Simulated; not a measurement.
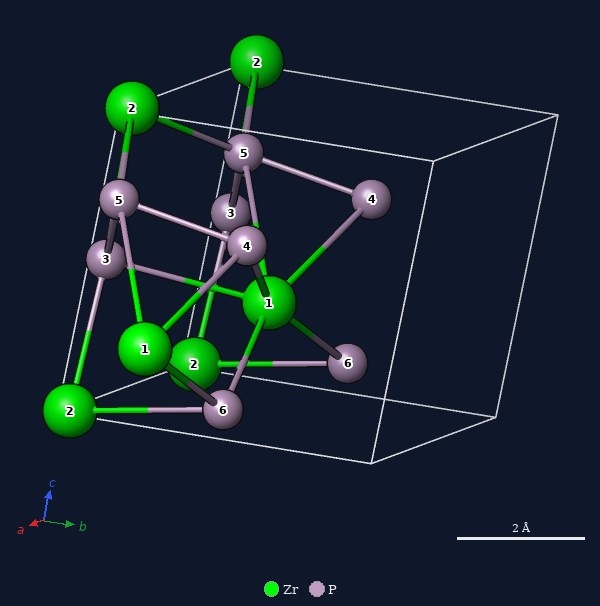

*The structure as given in the input (ball-and-stick view of the cell of the calculation, repeated 2 × 1 × 1, seen slightly off an axis; atoms are numbered from 1 in the order of the input).*

Band-structure calculation of ZrP2

The run: band-structure calculation of ZrP2 (P1, 6 atoms in the cell). Method and program: DFT PBE, scalar-relativistic, plane waves, PAW, no spin polarisation.

The structure was made by a generator, so it may or may not be a known phase. Figures and captions count atoms from 1; the log counts them from 0 in places.

**The input**
```yaml
crystal:
  lattice:
    - [4.971735696, -0.0100247857, -0.0057787674]
    - [-1.1182535882, 4.9507664589, -7.64593e-05]
    - [-2.4796177113, -0.60051291, 4.4235933726]
  atoms:
    - { symbol: Zr, position: [0.8941114736, 0.5462214154, 0.4390217836] }
    - { symbol: Zr, position: [0.0809320384, 0.0663315533, 0.0293329803] }
    - { symbol: P, position: [0.0888668742, 0.0847935358, 0.5339605206] }
    - { symbol: P, position: [0.5585058125, 0.6769862724, 0.7516870182] }
    - { symbol: P, position: [0.5976158681, 0.2675486321, 0.8407528353] }
    - { symbol: P, position: [0.2799679333, 0.608118591, 0.1552448621] }
basis:
  ecutwfc: 420
kpoints:
  mp_grid: { grid: [10, 8, 8] }
  band_path:
    path:
      - [[0.0, 0.0, 0.0], [0.0, 0.5, 0.0]]
      - [[0.0, 0.0, -0.5], [0.0, 0.0, 0.0], [-0.5, 0.0, 0.5]]
      - [[-0.5, 0.5, 0.0], [0.0, 0.0, 0.0], [-0.5, 0.0, 0.0]]
      - [[-0.5, 0.5, 0.5], [0.0, 0.0, 0.0], [0.0, 0.5, -0.5]]
    npoints: 14
hamiltonian:
  xc: pbe
scf:
  occupations: { method: gaussian, width: 0.1 }
  n_extra_bands: 15
output:
  forces: true
  stress: true
  eigenvalues: true
  populations: true
  dos: { projected: true, de: 0.02, nscf_kmesh: { grid: [12, 10, 10] } }
  bader: true
  write_density: true
  write_potential: true
  elf: true
  volumetric_format: npy
```

Command:
```bash
dft run input.yaml --threads 1 --pin off --max-ram 2560MiB --backend cpu --events-out ev --progress --plain --runs-dir out
```

**What the program printed**
```
scf.n_extra_bands = 15 over 22 filled bands (N_el = 44.0): the run solves 37 bands
Engine: dft, aarch64-unknown-linux-gnu
Pseudopotentials: kind: paw
Pseudopotential: Zr, paw, valence charge 12, recommended cutoff 420 eV (normal), Zr.paw
Pseudopotential: P, paw, valence charge 5, recommended cutoff 420 eV (normal), P.paw
Functional definition: PBE
  parameter kappa = 0.804
  parameter beta = 0.06672455060314922
  exchange = pbe_x(kappa = kappa, mu = beta*pi^2/3)
  correlation = pbe_c(beta = beta)
Crystal: 6 atoms, lattice volume = 108.757 Å³
Basis set: ecut = 420 eV, 2135 PW (Γ), exchange–correlation on 72×72×72 points (8 copies of the dense FFT grid, shifted against one another)
Bands: 37, of which v1, the nominal top of the filled ones, is band 22 counted from 1 (21 counted from 0)
Symmetry: 1 space group operations
Space group: P1 (ITA 1), of the structure as read, at distance tolerance 4.8e-5 Å
k-points: 324 of 640 (time reversal used)
Non-local potential: Zr, projectors of the file, l = 0: 3, l = 1: 2, l = 2: 2, l = 3: 2
Non-local potential: P, projectors of the file, l = 0: 2, l = 1: 2, l = 2: 2
PAW form: soft (Blöchl's): semilocal exchange-correlation on the pseudo side does not see the compensation charge
PAW one-centre angular grid: Zr, 590 points (default); XC on 64 Gauss nodes
PAW one-centre angular grid: P, 110 points (default); XC on 64 Gauss nodes
Initial density: superposition of atomic densities (neutral atoms: chi_scale 0, normalization atom), corrected by the library's trained network
Initial wavefunctions: pseudopotential atomic-orbital guess
Functional: x = pbe(κ = 0.804, μ = 0.2195149727645171), c = pbe(β = 0.06672455060314922)
SCF iter   1: F=—  HF=-11395.056368 eV  |F-HF|=—  |Δ(HF+E_count)|=         —  Δρ=5.26e-3  dr2=4.36e-2  ethr=1.77e-3  ⟨swp⟩=6.8  Hψ=62367  notcnv=0  defer=507
preconditioner: auto → Kerker (q_TF=auto, 2.346 Å⁻¹)  [metal: Δε(μ)=0.010 eV  Ē_g=9.082 eV  σ=0.100 eV  W_gap=0.05  n_scr=20 (ndim 8)  ℏωp=18.8 eV  f_vac=0.000  D(μ)=1.64/eV (n_scr^D=8)]
SCF iter   2: F=—  HF=-11395.052600 eV  |F-HF|=—  |Δ(HF+E_count)|=   3.77e-3  Δρ=3.13e-3  dr2=1.75e-2  ethr=9.92e-5  ⟨swp⟩=1.2  Hψ=14654  notcnv=0  defer=639
SCF iter   3: F=—  HF=-11395.050248 eV  |F-HF|=—  |Δ(HF+E_count)|=   2.35e-3  Δρ=5.53e-4  dr2=6.26e-4  ethr=3.99e-5  ⟨swp⟩=2.3  Hψ=13131  notcnv=0  defer=639
SCF iter   4: F=—  HF=-11395.050167 eV  |F-HF|=—  |Δ(HF+E_count)|=   8.07e-5  Δρ=2.28e-4  dr2=8.80e-5  ethr=1.42e-6  ⟨swp⟩=2.4  Hψ=13573  notcnv=0  defer=639
SCF iter   5: F=—  HF=-11395.050163 eV  |F-HF|=—  |Δ(HF+E_count)|=   4.27e-6  Δρ=4.44e-5  dr2=2.92e-6  ethr=2.00e-7  ⟨swp⟩=2.1  Hψ=13070  notcnv=0  defer=640
SCF iter   6: F=—  HF=-11395.050163 eV  |F-HF|=—  |Δ(HF+E_count)|=   6.33e-7  Δρ=1.14e-5  dr2=2.78e-7  ethr=6.63e-9  ⟨swp⟩=2.1  Hψ=13306  notcnv=0  defer=640
SCF iter   7: F=-11395.050163 eV  HF=-11395.050163 eV  |F-HF|=7.26e-9  |Δ(HF+E_count)|=   2.20e-8  Δρ=2.99e-6  dr2=2.37e-8  ethr=2.27e-10  ⟨swp⟩=16.4  Hψ=88637  notcnv=0
SCF 1 converged in 7 iterations: F = -11395.050163 eV  dr2 = 2.37e-8
  greatest PAW one-centre occupation: 0.996 electrons in one spin orbital (limit 2), on the Zr atom at site 1 (counted from 0), in its partial waves of l = 0
NSCF: frozen V_eff on 102 k-points
NSCF: frozen V_eff on 604 k-points
SCF converged after 7 iterations
Free energy (F): -11395.050163 eV
Harris-Foulkes:  -11395.050163 eV  (|F-HF|=7.26e-9)
Internal energy: -11395.041263 eV  (E = F + TS)
E sigma→0 (E₀):  -11395.045713 eV
Entropy (-TS):   -0.008900 eV (-1.483 meV/atom)
Fermi energy:    11.744677 eV
--- Per-component energies (eV) ---
  E_band       = -160.435687
  E_kinetic    = 951.889361
  E_local      = -1649.477549  (includes V_loc(G=0)·N_el)
  E_nonlocal   = 293.358497
  E_hartree    = 531.967395
  E_xc         = -572.990782
  E_vxc        = -630.033627  (∫ρ·V_xc dr)
  E_paw        = -8184.891201  (= ΣΔE_a)
  E_vpaw       = -190.105975  (= ΣTr[D̂ρ^β])
  E_aug_tail   = 0.000062  (compensation charges beyond the density's cutoff)
  E_ewald      = -2764.897046
  E_smearing   = -0.008900  (= −TS)
  E_closure    = 0.000000  (closes the sum)
  Σ components = -11395.050163   (vs F -11395.050163, Δ=0.00e0)
--- Forces (eV/Å), atoms counted from 1 ---
  atom   1  Zr    -0.00363000    -0.00013411    -0.00156342
  atom   2  Zr     0.00310316     0.00134179    -0.00089673
  atom   3  P      0.00304614     0.00243103     0.00353441
  atom   4  P     -0.00117808    -0.00343027     0.00120565
  atom   5  P     -0.00183144    -0.00078400    -0.00288595
  atom   6  P      0.00050395     0.00056879     0.00060718
  max |Σ_I F_I| component: 1.37e-5 eV/Å
--- Stress (GPa, compression-positive) ---
        0.007476      -0.006869      -0.001756
       -0.006869      -0.000381      -0.007954
       -0.001756      -0.007954       0.000229
  P = ⅓ Tr σ = 0.0024 GPa (0.024 kbar)
--- Band table (eV; the first three rows and the last of 324) ---
  k-point 0: bands = ["-37.6933", "-37.3390", "-15.8001", "-15.7391", "-15.6958", "-15.5275", "-15.4803", "-15.3587", "-2.5175", "0.7336", "2.1843", "3.7424", "5.6916", "6.0149", "6.2641", "8.0473", "8.9782", "9.0642", "9.4041", "9.7575", "10.1799", "10.5938", "12.3088", "12.5577", "13.0901", "13.4947", "14.7295", "14.9766", "15.2371", "15.5960", "15.6811", "15.8142", "16.5379", "16.7235", "17.4948", "17.9107", "18.5317"]
  k-point 1: bands = ["-37.6932", "-37.3390", "-15.7988", "-15.7380", "-15.6969", "-15.5310", "-15.4813", "-15.3602", "-2.4436", "0.7774", "1.9843", "3.7238", "5.6350", "6.1406", "6.4482", "8.1526", "8.7379", "8.9651", "9.3300", "9.6598", "9.9326", "10.9699", "12.1879", "12.5578", "13.1826", "13.9117", "14.5649", "15.0216", "15.2390", "15.4571", "15.7954", "16.1970", "16.5151", "16.9188", "17.5283", "17.8361", "18.5311"]
  k-point 2: bands = ["-37.6931", "-37.3391", "-15.7958", "-15.7349", "-15.7000", "-15.5401", "-15.4831", "-15.3640", "-2.2506", "0.8540", "1.6212", "3.6226", "5.5534", "6.1661", "7.0255", "8.1402", "8.3997", "8.8380", "9.1769", "9.5273", "9.9201", "11.0152", "12.3518", "12.8845", "13.6226", "13.9470", "14.5431", "14.8419", "15.0933", "15.4889", "15.9874", "16.2414", "16.8075", "17.2828", "17.5442", "17.8176", "18.3001"]
  k-point 323: bands = ["-37.6927", "-37.3389", "-15.8312", "-15.7576", "-15.6998", "-15.5262", "-15.4826", "-15.3593", "-1.5450", "0.5837", "1.6187", "2.8332", "6.0590", "6.2272", "6.5249", "7.7964", "8.4466", "8.8338", "9.2001", "9.5511", "10.4066", "11.9502", "12.3875", "12.8006", "13.3254", "13.6115", "14.1196", "14.2785", "14.7204", "14.9341", "16.0023", "16.1545", "16.9034", "17.4765", "17.8589", "18.0941", "18.4725"]
--- Löwdin populations: 6 sites ---
  site symbol       q [e]
     0     Zr     11.5496
     1     Zr     11.6730
     2      P      5.1428
     3      P      5.0345
     4      P      4.9207
     5      P      5.2856
  spilling = 0.008953 (of n_electrons = 44.000000)
--- Bader charges: 6 sites ---
  site symbol  charge [e]  shift [e]
     0     Zr      1.6345     0.0004
     1     Zr      1.6122     0.0013
     2      P     -1.0138     0.0001
     3      P     -0.5896     0.0007
     4      P     -0.5659     0.0022
     5      P     -1.0774     0.0004
  estimated error of the sums over rays = 7.6e-4 e
```

**File bader_charges.tsv**
```
# site	symbol	x_ang	y_ang	z_ang	partial_charge_e	electrons	volume_ang3	relative_density_drop	shared_charge_e	partial_wave_shift_e
# quadrature_error_electrons = 7.6e-4
0	Zr	2.7459	2.4316	1.9368	1.63452	38.36548	14.77	-	1.63452	0.00038
1	Zr	0.2555	0.3100	0.1293	1.61225	38.38775	14.18	-	1.61225	0.00130
2	P	-0.9770	0.0983	2.3615	-1.01378	16.01378	20.45	-	-1.01378	0.00013
3	P	0.1558	2.8946	3.3219	-0.58964	15.58964	18.49	-	-0.58964	0.00072
4	P	0.5873	0.8137	3.7157	-0.56589	15.56589	18.80	-	-0.56589	0.00217
5	P	0.3269	2.9146	0.6851	-1.07744	16.07744	22.07	-	-1.07744	0.00036
```

**File populations.tsv**
```
# site	symbol	l	j	q
# orbitals = lowdin
# n_electrons = 44.000000
# spilling = 0.008953
0	Zr	0_4S	-	1.964258
0	Zr	0_5S	-	0.506773
0	Zr	1_4P	-	5.987815
0	Zr	2_4D	-	3.090719
1	Zr	0_4S	-	1.951942
1	Zr	0_5S	-	0.530645
1	Zr	1_4P	-	5.980123
1	Zr	2_4D	-	3.210249
2	P	0_3S	-	1.456720
2	P	1_3P	-	3.686108
3	P	0_3S	-	1.577002
3	P	1_3P	-	3.457467
4	P	0_3S	-	1.474615
4	P	1_3P	-	3.446072
5	P	0_3S	-	1.592491
5	P	1_3P	-	3.693073
```

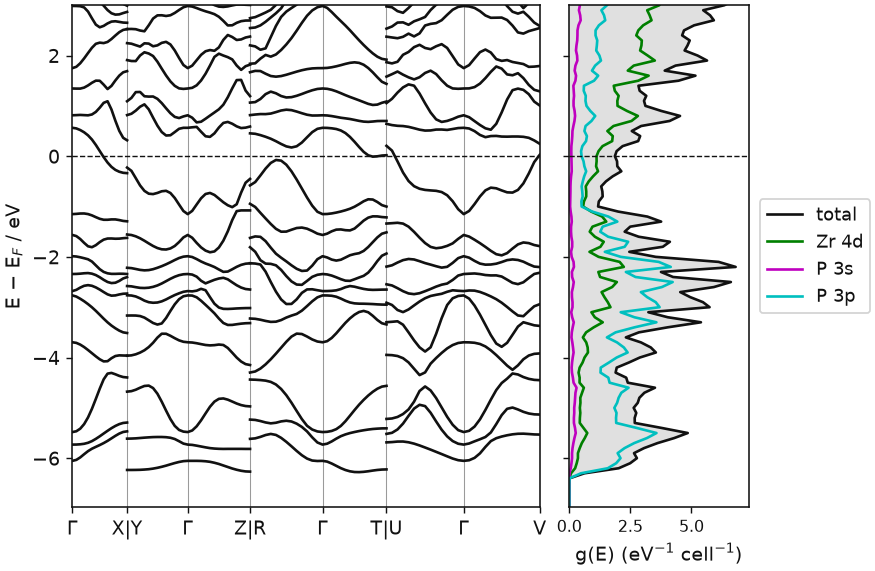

*Band structure along Γ–X|Y–Γ–Z|R–Γ–T|U–Γ–V and density of states (projected on Löwdin-orthogonalised atomic shells), with energies from the Fermi level.*

Bands cross the Fermi level: a metal at this level of theory.

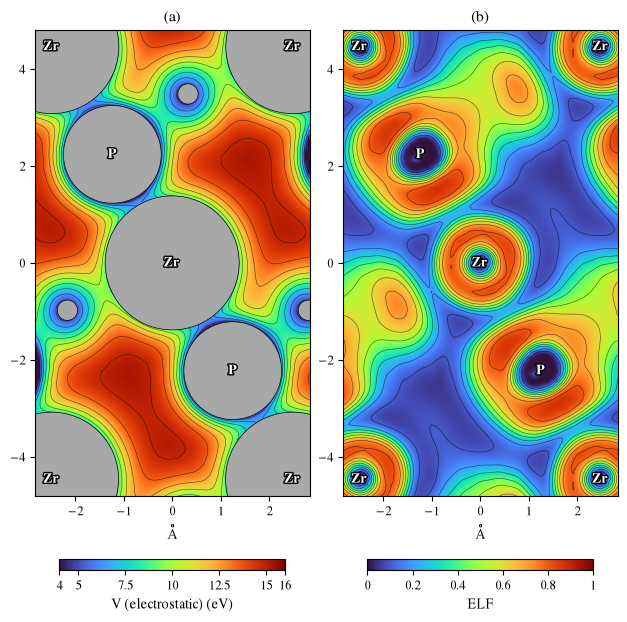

*(a) electrostatic potential energy of an electron; (b) ELF on the (010) plane of the conventional cell. Grey discs, where drawn, cover atomic cores.*

Atoms in the plane: Zr and P. Zr–P (2.55 Å): the ELF is about 0.35 at the midpoint (no shared pair; the contact is polar). The strong features right at Zr lie inside the PAW spheres (semicore, d or f shells) and say nothing about bonding. Outside the cores the potential energy rises away from the atoms and is highest about 2.1 Å from the nearest atoms; outside the discs it spans about 11 eV, and its zero is arbitrary. In a PAW calculation such maps are meaningful between the atoms, not at the nuclei.

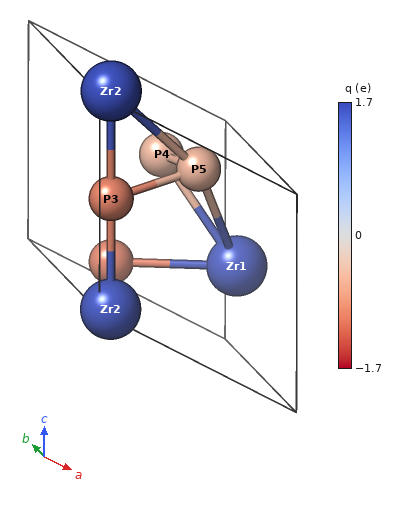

*Bader charges, as the colour of each atom (ball-and-stick view of the cell of the calculation, seen slightly off an axis; atoms are numbered from 1 in the order of the input).*

By element: Zr +1.61 to +1.63 and P −1.08 to −0.57 e.

**Key numbers**

- outcome: converged
- space group (tolerance 0.01 Å): P1 (1)
- electrons treated: 44
- free energy: −11395.0502 eV
- Fermi energy: 11.745 eV
- gap on the k-point mesh: none (metallic)
- pressure: 0.00 GPa
- largest force (length of the vector): 0.005 eV/Å
- hardware: 1 thread of Arm Neoverse V2, 24 GiB of memory available, shared host
- wall time: 6.3 min
- peak memory: 1.6 GiB
